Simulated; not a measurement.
# Single-point calculation of HoIr

- system: HoIr (Pm-3m, 2 atoms in the cell)
- method: DFT, PBE, plane waves, norm-conserving potentials, Ueff = 4 eV on Ho f

The structure was built on a prototype by a generator; it need not be a known phase.

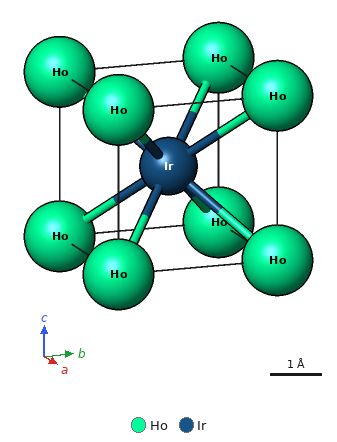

Figure 1. The structure as given in the input (ball-and-stick view of the cell of the calculation, seen slightly off an axis). An atom can appear more than once, as a periodic image. Near neighbours in the periodic cell (some may lie outside the picture): Ho has 8 Ir at 2.93 Å; Ir has 8 Ho at 2.93 Å.

## Input
```yaml
crystal:
  lattice:
    - [3.3830004984, 0.0, 0.0]
    - [0.0, 3.3830004984, 0.0]
    - [0.0, 0.0, 3.3830004984]
  atoms:
    - { symbol: Ho, position: [0.0, 0.0, 0.0], spin: 4.0 }
    - { symbol: Ir, position: [0.5, 0.5, 0.5] }
basis:
  ecutwfc: 420
  ecutrho_ratio: 12
kpoints:
  mp_grid: { grid: [4, 4, 4] }
hamiltonian:
  xc: pbe
  hubbard: { sites: [{ species: Ho, l: f, u_eff: 4.0 }] }
  pseudopotentials: { kind: nc, accuracy: standard }
scf:
  occupations: { method: gaussian, width: 0.05 }
output:
  forces: true
  stress: true
magnetization:
  spin_polarized: true
```

Hardware: 4 threads of Arm Neoverse V1, 24 GiB of memory available, shared host.

Command:
```bash
dft run input.yaml --threads 4 --pin off --max-ram 9216MiB --backend cpu --events-out ev --progress --plain --runs-dir out
```

## Output
```
Error: no pseudopotential record for Ho at [file] Nothing was run.
  By this build's list the table `kind: nc`, `accuracy: standard` of `hamiltonian.pseudopotentials` has no Ho in this build's library.
Fix: take Ho from another table that serves this run, or name a record of your own for Ho alone.
  `kind`, and `accuracy` or `source` (`level` with this project's own files alone, `core` of norm-conserving files with no table named), under `hamiltonian.pseudopotentials` apply to every element of the deck. For PBE this build's library has files of Ho, which may not all serve this run, under
    kind: nc       accuracy: lanthanide_3plus (`lanthanide_3plus` for 3+ ions alone)
    kind: paw      source: dft, or accuracy: standard or stringent (the limits of `source: dft`: that key's Limitations)
  To change Ho alone, name a record of the deck's `kind` under `hamiltonian.pseudopotentials.paw`, as `Ho: <path>` (`python -m dft.pseudopotential add <file.upf> <file.paw>` makes one from a UPF file).
  `python` is the interpreter of the environment that holds the engine's wheel, or a checkout's `.venv/bin/python`.
```

## What the run reported

| quantity | value |
| --- | --- |
| outcome | refused by the program |
| space group (tolerance 0.01 Å) | Pm-3m (221) |

## Diagnosis

Settings chosen away from the usual ones: kpoints.mp_grid.grid = [4, 4, 4], basis.ecutrho_ratio = 12, hamiltonian.pseudopotentials = {"kind": "nc", "accuracy": "standard"}. The program refused the input: “no pseudopotential record for Ho at [file] Nothing was run. By this build's list the table `kind: nc`, `accuracy: standard` of `hamiltonian.pseudopotentials` has no Ho in this build's library. Fix: take Ho from another table that serves this run, or name a record of your own for Ho alone …”

Cost: the run behind this (2 atoms in its input) lasted 0.04 s of wall time on 4 threads of Arm Neoverse V1. The machine was shared, and the program was a development build.
